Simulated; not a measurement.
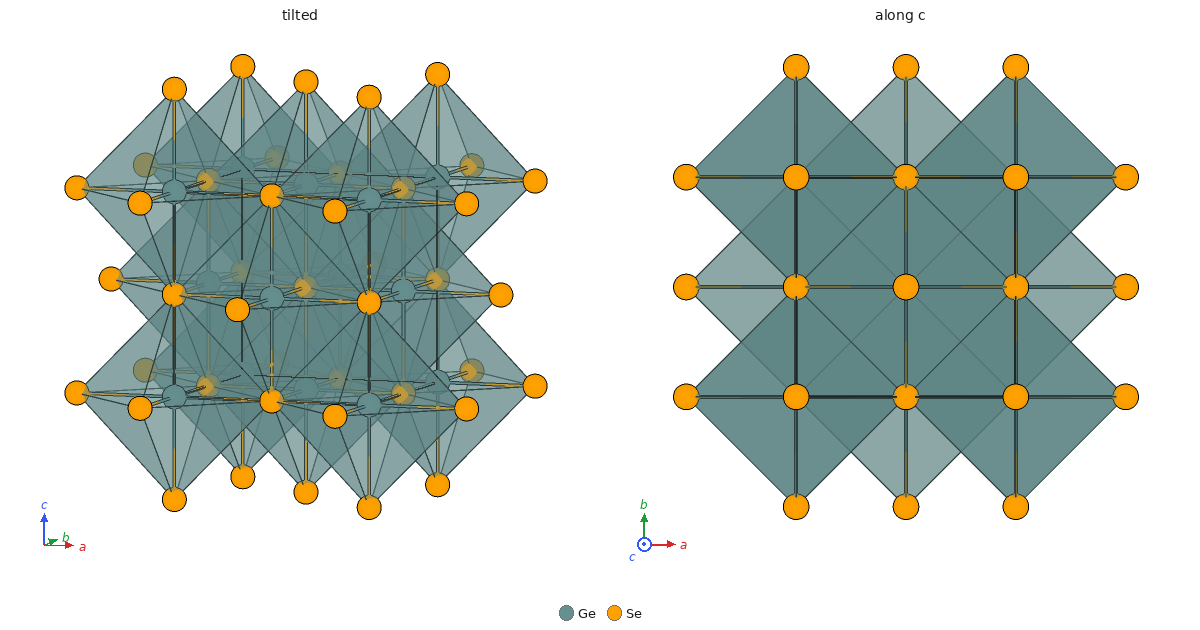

The figure gives a polyhedral picture of the atoms, viewed slightly off an axis and along the c axis. The outline marks the conventional unit cell. A few atoms beyond the faces are included.

GeSe, rock salt (NaCl type), space group Fm-3m (No. 225), a = 5.678 Å, b = 5.678 Å, c = 5.678 Å, α = 90.00°, β = 90.00°, γ = 90.00°. The model was built from a structure type filled with these elements by a generator (whether the compound takes this form wasn't checked). The cell was then strained or its atoms displaced on purpose. It went into a calculation with the program.

This one geometry was computed with an electronic-structure code (DFT, plane waves, PAW) at three levels of theory: r2SCAN with spin-orbit coupling, r2SCAN and HSE06. It was relaxed with r2SCAN and then strained.

Question: How does the band gap change with the level of theory?

Answer: r2SCAN with spin-orbit coupling: a gap of 0.07 eV, direct; r2SCAN: a gap of 0.10 eV, direct; HSE06: a gap of 0.28 eV, direct.

Question: Collect the results in a table.

Answer:
| level | cutoff (eV) | k-mesh of the run's cell | gap (eV) | pressure (GPa) |
| --- | --- | --- | --- | --- |
| r2SCAN with spin-orbit coupling | 500 | 8×8×8 | 0.07 | -1.7 |
| r2SCAN | 500 | 8×8×8 | 0.10 | -1.7 |
| HSE06 | 420 | 6×6×6 | 0.28 | -1.8 |

Gaps are taken on the k-mesh, the band path or extra points of each run.

Time and hardware: 3 timed runs behind this (inputs of 2 atoms) needed 1.6 to 32 s of wall time each, on 2 threads of AMD EPYC 7R13 (Zen 3), plus one NVIDIA H100 GPU for 2 of the runs. Among them: r2SCAN single point, 1.6 s on 2 threads; HSE06 single point, 32 s on one NVIDIA H100 GPU, with 2 threads. This isn't a like-for-like benchmark. The hosts were shared with other jobs. The program was a development build.
